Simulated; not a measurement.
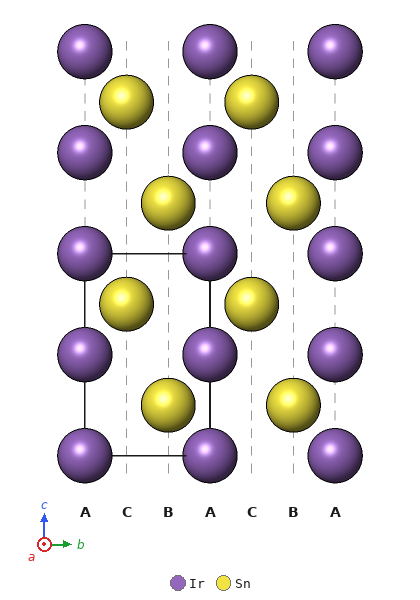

Projection along an edge of the hexagonal mesh, stacking direction c upwards. The dashed lines mark the three columns A (0, 0), B (1/3, 2/3) and C (2/3, 1/3). The sequence starts with the first layer at or above the cell's origin.

SnIr (space group P6_3/mmc, No. 194). Coordinates: the end point of a relaxation with DFT, PAW plane waves, pbe; the starting structure was generated, so it need not be a known form of this composition.

### List the layers of one repeat.

Ir(A) – Sn(B) – Ir(A) – Sn(C) (four layers in 5.65 Å).

Heights of the layers:

```tsv
layer	atoms (column)	height (Å)	to next (Å)
1	Ir(A)	0.00	1.41
2	Sn(B)	1.41	1.41
3	Ir(A)	2.82	1.41
4	Sn(C)	4.23	1.41
```

The run behind this (4 atoms in its input) took 72 s of wall time on 2 threads of Arm Neoverse N1. The host was shared, and the program was a development build.
